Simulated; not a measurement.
```yaml
crystal:
  lattice:
    - [3.61633, 0.00000, 0.00000]
    - [-1.80817, 3.13184, 0.00000]
    - [0.00000, 0.00000, 17.15632]
  atoms:
    - { symbol: Nb, position: [0.00000, 0.00000, 0.50000] }
    - { symbol: Te, position: [0.33333, 0.66667, 0.39051] }
    - { symbol: Te, position: [0.33333, 0.66667, 0.89588] }
    - { symbol: Te, position: [0.33333, 0.66667, 0.10412] }
    - { symbol: Te, position: [0.33333, 0.66667, 0.60949] }
    - { symbol: Mo, position: [0.00000, 0.00000, 0.00000] }
```

Space group P-6m2; a structure generated by program, which may or may not match a known phase; spin-polarised.

Computed with DFT PBE, scalar-relativistic, plane waves, PAW.

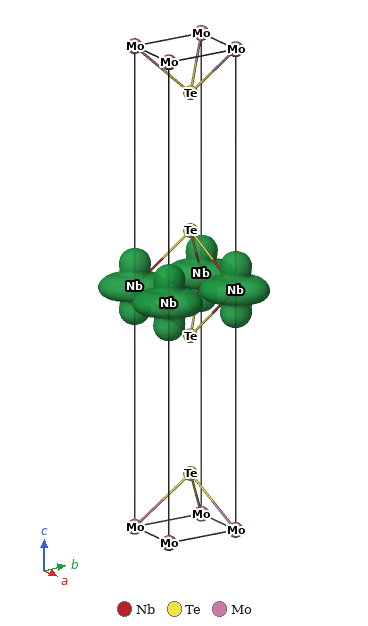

NbTe₄Mo. Isosurface of the magnetisation density (up minus down) at +0.03 e/Å³ (green), seen slightly off an axis. Sticks mark near contacts.

> Describe the spin distribution.

The spin density sits on Nb: +0.4 μB in one cell of 6 atoms: parallel moments, as they must be, since the calculation's own cell holds one magnetic site. The cell of the calculation (6 atoms) carries 0.6 μB of net spin moment.

Cost: the PBE cell relaxation behind this (6 atoms in its input) took 18 min of wall time on one thread of Arm Neoverse V1, with a peak memory of 0.93 GiB. Launch command: `dft run input.yaml --threads 1 --pin off --max-ram 2560MiB --backend cpu --events-out ev --progress --plain --runs-dir out`. The host was shared, so the time is rough. The program was a development build.
